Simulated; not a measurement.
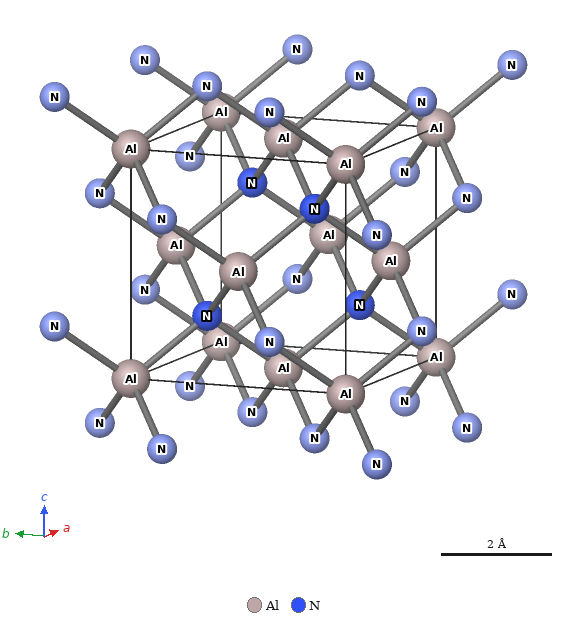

The structure (ball-and-stick view of the cell 4 times as large as that of the calculation, set on its symmetry axes, seen at an oblique angle; neighbours outside the cell are drawn fainter).

AlN: single-point calculation

System: AlN (2 atoms in the cell).
Method: DFT, PBE, plane waves, PAW, no spin polarisation.

The structure was built on a prototype by a generator. The geometry comes from this level: r2SCAN (a point of a series of volumes). It belongs to a series of runs on one base structure; here: volume -8%.

The program's output:
```
Warning: basis.ecutwfc = 260 eV is below the records' recommended 420 eV, and the density's cutoff is lower with it unless basis.ecutrho_ratio is high enough to keep the records' density cutoff: compare with a run at a higher cutoff
scf.n_extra_bands = 4 over 4 filled bands (N_el = 8.0): the run solves 8 bands
Engine: dft, aarch64-unknown-linux-gnu
Pseudopotentials: kind: paw
Pseudopotential: Al, paw, valence charge 3, recommended cutoff 420 eV (normal), Al.paw
Pseudopotential: N, paw, valence charge 5, recommended cutoff 420 eV (normal), N.paw
Functional definition: PBE
  parameter kappa = 0.804
  parameter beta = 0.06672455060314922
  exchange = pbe_x(kappa = kappa, mu = beta*pi^2/3)
  correlation = pbe_c(beta = beta)
Crystal: 2 atoms, lattice volume = 19.191 Å³
Basis set: ecut = 260 eV, 169 PW (Γ), exchange–correlation on 32×32×32 points (8 copies of the dense FFT grid, shifted against one another)
Bands: 8, of which v1, the nominal top of the filled ones, is band 4 counted from 1 (3 counted from 0)
Symmetry: 24 space group operations
Space group: F-43m (ITA 216), of the structure as read, at distance tolerance 2.7e-5 Å
k-points: 8 of 64 (time reversal used)
Non-local potential: Al, projectors of the file, l = 0: 2, l = 1: 2, l = 2: 1
Non-local potential: N, projectors of the file, l = 0: 2, l = 1: 2, l = 2: 1
PAW form: soft (Blöchl's): semilocal exchange-correlation on the pseudo side does not see the compensation charge
PAW one-centre angular grid: Al, 110 points (default); XC on 64 Gauss nodes
PAW one-centre angular grid: N, 110 points (default); XC on 64 Gauss nodes
Initial density: superposition of atomic densities (neutral atoms: chi_scale 0, normalization atom), corrected by the library's trained network
Initial wavefunctions: pseudopotential atomic-orbital guess
Functional: x = pbe(κ = 0.804, μ = 0.2195149727645171), c = pbe(β = 0.06672455060314922)
SCF iter   1: F=—  HF=-923.097342 eV  |F-HF|=—  |Δ(HF+E_count)|=         —  Δρ=2.35e-2  dr2=3.14e-2  ethr=1.77e-3  ⟨swp⟩=5.0  Hψ=462  notcnv=0
preconditioner: auto → none  [insulator: Δε(μ)=3.145 eV  Ē_g=16.198 eV  σ=0.020 eV  W_gap=1.00  n_scr=0 (ndim 8)  ℏωp=24.0 eV  f_vac=0.000  D(μ)=0.00/eV (n_scr^D=0)  ε∞_Penn≈3.2]
SCF iter   2: F=—  HF=-923.096862 eV  |F-HF|=—  |Δ(HF+E_count)|=   4.80e-4  Δρ=9.48e-3  dr2=6.06e-3  ethr=3.93e-4  ⟨swp⟩=2.8  Hψ=188  notcnv=0
SCF iter   3: F=—  HF=-923.098452 eV  |F-HF|=—  |Δ(HF+E_count)|=   1.59e-3  Δρ=4.60e-3  dr2=6.95e-4  ethr=7.57e-5  ⟨swp⟩=2.8  Hψ=114  notcnv=0
SCF iter   4: F=—  HF=-923.099276 eV  |F-HF|=—  |Δ(HF+E_count)|=   8.24e-4  Δρ=2.78e-4  dr2=5.04e-6  ethr=8.69e-6  ⟨swp⟩=2.2  Hψ=125  notcnv=0
SCF iter   5: F=—  HF=-923.100188 eV  |F-HF|=—  |Δ(HF+E_count)|=   9.12e-4  Δρ=3.02e-5  dr2=5.13e-8  ethr=1.25e-9  ⟨swp⟩=2.5  Hψ=249  notcnv=0
SCF iter   6: F=-923.100188 eV  HF=-923.100188 eV  |F-HF|=1.04e-9  |Δ(HF+E_count)|=   9.40e-9  Δρ=6.34e-6  dr2=1.89e-9  ethr=6.42e-10  ⟨swp⟩=2.0  Hψ=192  notcnv=0
SCF 1 converged in 6 iterations: F = -923.100188 eV  dr2 = 1.89e-9
  greatest PAW one-centre occupation: 0.792 electrons in one spin orbital (limit 2), on the N atom at site 1 (counted from 0), in its partial waves of l = 0
```

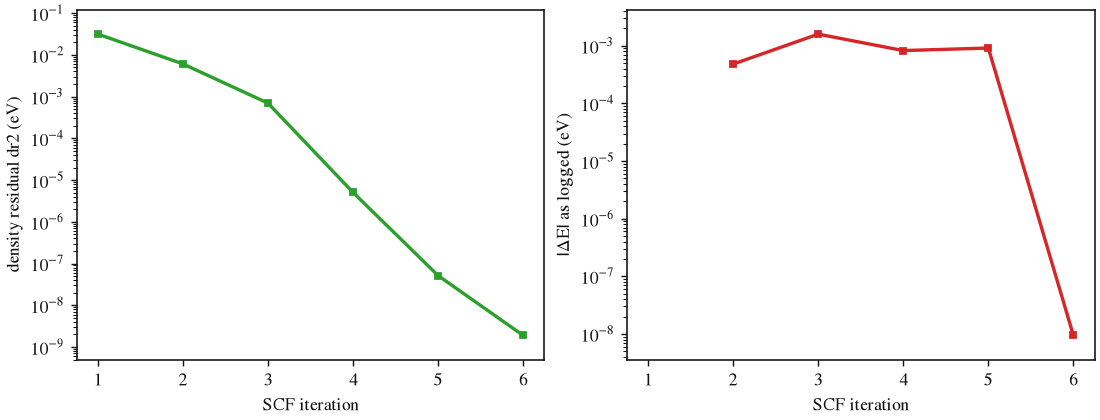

Convergence of the self-consistent field: density residual dr2 and size of the energy change against the SCF iteration. The residual falls at every step.

```
SCF converged after 6 iterations
Free energy (F): -923.100188 eV
Harris-Foulkes:  -923.100188 eV  (|F-HF|=1.04e-9)
Internal energy: -923.100188 eV  (E = F + TS)
E sigma→0 (E₀):  -923.100188 eV
Fermi energy:    9.616958 eV
--- Per-component energies (eV) ---
  E_band       = 21.605731
  E_kinetic    = 166.187394
  E_local      = -213.530816  (includes V_loc(G=0)·N_el)
  E_nonlocal   = 53.082312
  E_hartree    = 74.646060
  E_xc         = -103.958787
  E_vxc        = -110.698972  (∫ρ·V_xc dr)
  E_paw        = -594.687979  (= ΣΔE_a)
  E_vpaw       = -22.727817  (= ΣTr[D̂ρ^β])
  E_aug_tail   = 0.001347  (compensation charges beyond the density's cutoff)
  E_ewald      = -304.839718
  E_smearing   = -0.000000  (= −TS)
  E_closure    = 0.000000  (closes the sum)
  Σ components = -923.100188   (vs F -923.100188, Δ=0.00e0)
--- Forces (eV/Å), atoms counted from 1 ---
  atom   1  Al     0.00000000    -0.00000000    -0.00000000
  atom   2  N     -0.00000000     0.00000000     0.00000000
  max |Σ_I F_I| component: 2.50e-16 eV/Å
--- Stress (GPa, compression-positive) ---
       26.655527       0.000000      -0.000000
        0.000000      26.655527       0.000000
       -0.000000       0.000000      26.655527
  P = ⅓ Tr σ = 26.6555 GPa (266.555 kbar)
--- Band table (eV; the first three rows and the last of 8) ---
  k-point 0: bands = ["-7.6562", "7.9876", "7.9876", "7.9876", "12.7054", "21.4287", "21.4287", "21.4287"]
  k-point 1: bands = ["-6.7209", "4.4779", "7.7286", "7.7286", "14.9945", "19.6899", "20.9677", "20.9677"]
  k-point 2: bands = ["-5.3776", "1.6911", "7.5010", "7.5010", "15.9813", "18.3943", "19.6072", "19.6072"]
  k-point 7: bands = ["-4.5974", "4.0711", "4.2269", "5.0948", "14.1926", "19.8398", "20.7004", "21.3480"]
```

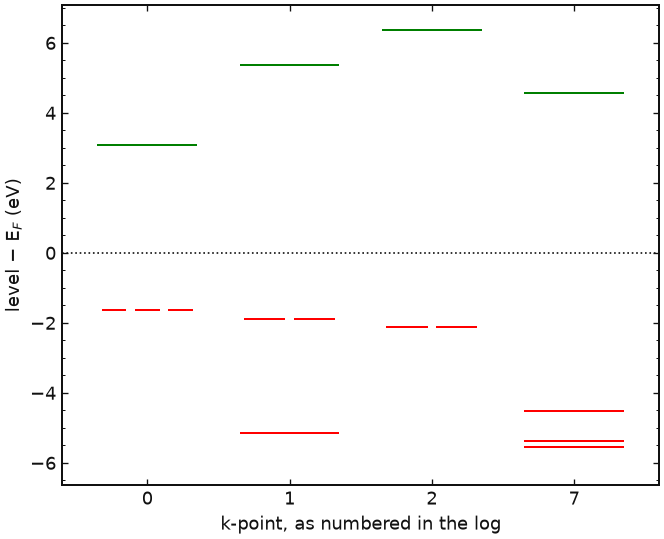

Kohn–Sham levels near the Fermi level (dotted) at the few k-points that the log prints; levels within 0.02 eV of each other stand side by side. Among these points the highest filled and lowest empty levels are 4.72 eV apart; the gap on the full mesh, 3.26 eV, has an edge at a point that isn't printed.

The run was set up as follows.

Input:
```yaml
crystal:
  lattice:
    - [0.0, 2.1249863945, 2.1249863945]
    - [2.1249863945, 0.0, 2.1249863945]
    - [2.1249863945, 2.1249863945, 0.0]
  atoms:
    - { symbol: Al, position: [0.0, 0.0, 0.0] }
    - { symbol: "N", position: [0.25, 0.25, 0.25] }
kpoints:
  mp_grid: { grid: [4, 4, 4] }
hamiltonian:
  xc: pbe
scf:
  occupations: { method: fermi_dirac, width: 0.02 }
  n_extra_bands: 4
output:
  forces: true
  stress: true
  eigenvalues: true
basis:
  ecutwfc: 260
```

Command:
```bash
dft run input.yaml --threads 2 --pin off --max-ram 3686MiB --backend cpu --events-out ev --progress --plain --runs-dir out
```

Key numbers:

| quantity | value |
| --- | --- |
| outcome | converged |
| space group (tolerance 0.01 Å) | F-43m (216) |
| electrons treated | 8 |
| free energy | −923.1002 eV |
| Fermi energy | 9.617 eV |
| gap on the k-point mesh | 3.26 eV |
| pressure | 26.66 GPa |
| largest force (length of the vector) | under 0.001 eV/Å |
| hardware | 2 threads of Arm Neoverse V2, 24 GiB of memory available, shared host |
| peak memory | 0.23 GiB |

Remarks:

The program warns: the cutoff is below the recommended one. The k-point mesh may be coarse for a cell of this size, so the results may not be converged.

Timing: the PBE single point behind this (2 atoms in its input) needed 0.2 s (wall time) on 2 threads of Arm Neoverse V2. The machine was shared, so the time is rough. The program was a development build.
